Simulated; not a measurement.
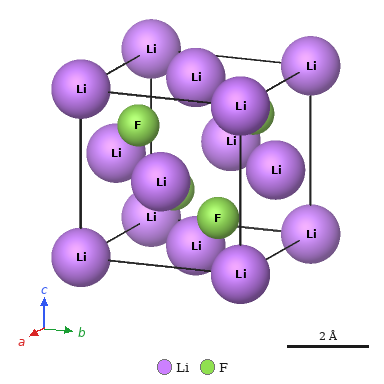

We look at a spheres-only model of the crystal slightly off an axis. Lines trace the edges of the drawn cell (a repeat of the simulation cell).

LiF, a = 4.390 Å, b = 4.289 Å, c = 4.289 Å, α = 90.00°, β = 90.00°, γ = 90.00°. Strictly the space group is I-4m2 (No. 119, within 0.01 Å). It is a distorted form of a face-centred cubic structure, space group F-43m (No. 216) within 0.25 Å: zinc blende (sphalerite type). The structure comes from a structure type filled with these elements by a generator (whether the compound takes this form wasn't checked). The cell was then strained or its atoms displaced on purpose. It was the input of a calculation with the program.

This one geometry was computed with an electronic-structure code (DFT, plane waves, PAW) at three levels of theory: HSE06, r2SCAN and PBE. It was relaxed with r2SCAN and then strained.

Which level gives the highest pressure at this volume, and what does that say about its equilibrium volume?

Highest: PBE (1.6 GPa), which points to the largest equilibrium volume. Lowest, with the smallest volume: r2SCAN (-1.3 GPa). Levels within 0.5 GPa of each other can't be told apart.

How does the band gap change with the level of theory?

PBE: a gap of 7.79 eV, direct; r2SCAN: a gap of 8.52 eV, direct; HSE06: a gap of 9.96 eV, direct.

Collect the results in a table.

| level | cutoff (eV) | k-mesh of the run's cell | gap (eV) | pressure (GPa) |
| --- | --- | --- | --- | --- |
| HSE06 | 420 | 8×8×8 | 9.96 | -0.5 |
| r2SCAN | 500 | 10×10×10 | 8.52 | -1.3 |
| PBE | 420 | 10×10×10 | 7.79 | 1.6 |

Gaps are taken on the k-mesh, the band path or extra points of each run.

Wall time of the runs with 2 atoms in the input: PBE single point, 2.8 s; r2SCAN single point, 5.3 s; HSE06 single point, 1.9 min. They ran on 4 threads (processor not recorded). Launch command: `dft run input.yaml --threads 4 --pin off --max-ram 3686MiB --backend cpu --events-out ev --progress --plain --runs-dir out`. This isn't a like-for-like benchmark. The program was a development build.
